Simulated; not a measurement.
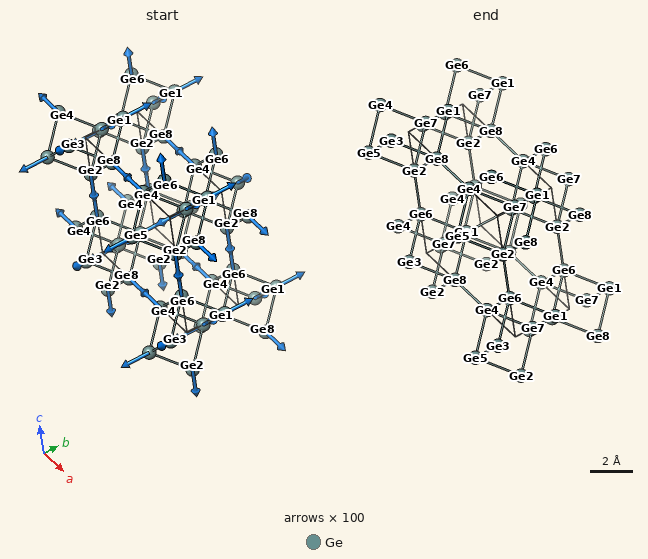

The structure of solid Ge (a generated structure, set up in Im-3m) (coarse preliminary run) before (left) and after (right) a relaxation, at one scale. The blue arrows give the displacements (the part carried along by the change of the cell is left out), 100 times their true length.

The picture is a ball-and-stick view of the cell of the calculation, seen slightly off an axis.

These are results of DFT PBE, scalar-relativistic, plane waves, PAW, not measurements. (plane-wave cutoff 420 eV; k-point mesh 4 × 4 × 4; occupations gaussian; smearing width 0.1 eV; no spin polarisation; cell and atoms relaxed; force threshold 0.04 eV/Å; at most 70 steps)

### Describe what moved and what it gained.

The energy falls by 0.868 eV per cell of the calculation in 3 accepted moves (5 points after the start). The largest force component goes from 0.74 to 0.0071 eV/Å. The pressure goes from 8.70 to −0.03 GPa. The SCF was repeated twice at an unchanged geometry on a basis and grid sized afresh for the cell, which shifted the energy by 7.3 meV per cell of the calculation at most. The largest moves relative to the cell, 0.016 Å, are those of 8 atoms (Ge1, Ge2, Ge3, Ge4 and others). Ge7 goes along +b. Cell: a = b = c 6.556 → 6.881 Å (+5.0 %). Volume +15.7 %. Near-neighbour distances that change, for instance: Ge1–Ge6 2.401 → 2.539 Å, Ge1–Ge5 2.397 → 2.484 Å. The space group stays Im-3m (No. 229).

Time and hardware: the PBE cell relaxation behind this (8 atoms in its input) took 38 s of wall time on one thread of Arm Neoverse V2, with a peak memory of 0.51 GiB. The command was `dft run input.yaml --threads 1 --pin off --max-ram 2048MiB --backend cpu --events-out ev --progress --plain --runs-dir out`. The host was shared, and the program was a development build.
